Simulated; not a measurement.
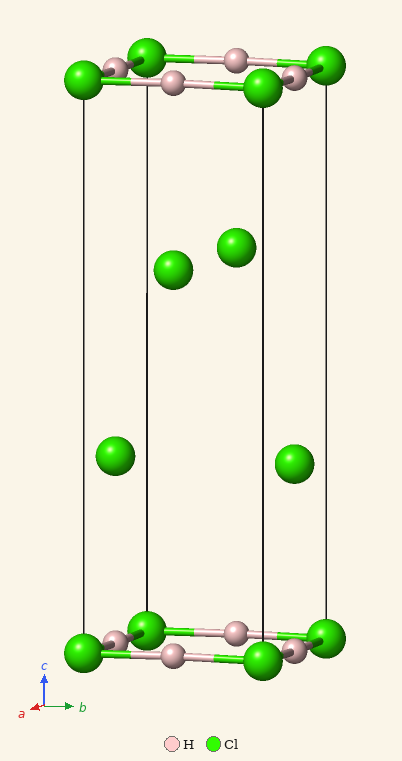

Drawn in the ball-and-stick manner and seen slightly off an axis. The conventional unit cell is drawn as a box. Cell: a = 3.10 Å, b = 3.10 Å, c = 9.43 Å, α = 90.00°, β = 90.00°, γ = 90.00°.

Starting structure: a structure type filled with these elements by a generator (whether the compound takes this form wasn't checked). Earlier steps of the study, as a rule a relaxation of our own, may have changed the cell and positions, so they can lie some per cent off the listed ones. The program was used for an electronic-structure calculation on it.

Question: Notes on the structure:

Answer: Its composition is H2Cl3. The symmetry is that of P-4m2 (No. 115), on a primitive tetragonal lattice. Content of the cell: 2 H, 3 Cl (Z = 1). The coordination shell of H holds two Cl in a linear arrangement at about 1.5 Å. Cl takes two kinds of site: 2g with no bonds drawn; 1a with four H in a square planar arrangement at about 1.5 Å. The contacts within bonding distance build H2Cl layers parallel to (001); some Cl atoms get no bond from the drawing's distance rule.

Calculation details: DFT PBE+D3(BJ), scalar-relativistic, plane waves, PAW; E_cut = 420 eV, k-grid 12×12×4, Gaussian smearing of 0.1 eV, no spin polarisation.

Question: What is the band gap, if any?

Answer: No gap: in this calculation bands cross the Fermi level.

Question: What charge does Bader's analysis assign to each element?

Answer: H +0.25 e; Cl -0.20 to -0.16 e.

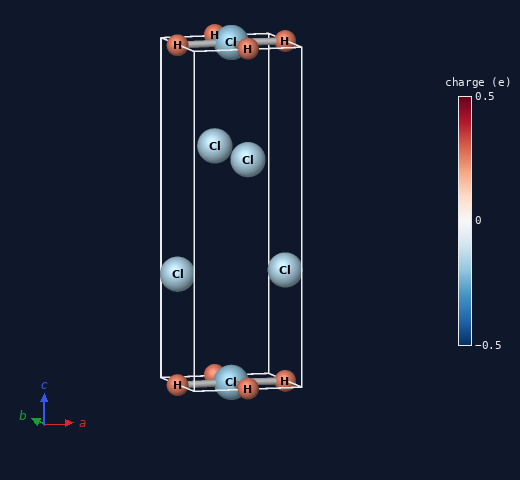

The atoms coloured by those charges. The run's cell of 5 atoms is drawn, so axes and origin can differ from the first picture.

Question: Is this an equilibrium geometry for the method given?

Answer: Yes. All forces vanish to within 0.01 eV/Å. The pressure is 0.0 GPa, close to zero.

The PBE+D3(BJ) single point behind this (5 atoms in its input) took 2.6 min of wall time on one thread of Intel Xeon at 2.5 GHz (Skylake/Cascade Lake), with a peak memory of 0.48 GiB. Command: `dft run input.yaml --threads 1 --pin off --max-ram 2560MiB --backend cpu --events-out ev --progress --plain --runs-dir out`. The host was shared, so the time is rough. The program was a development build.
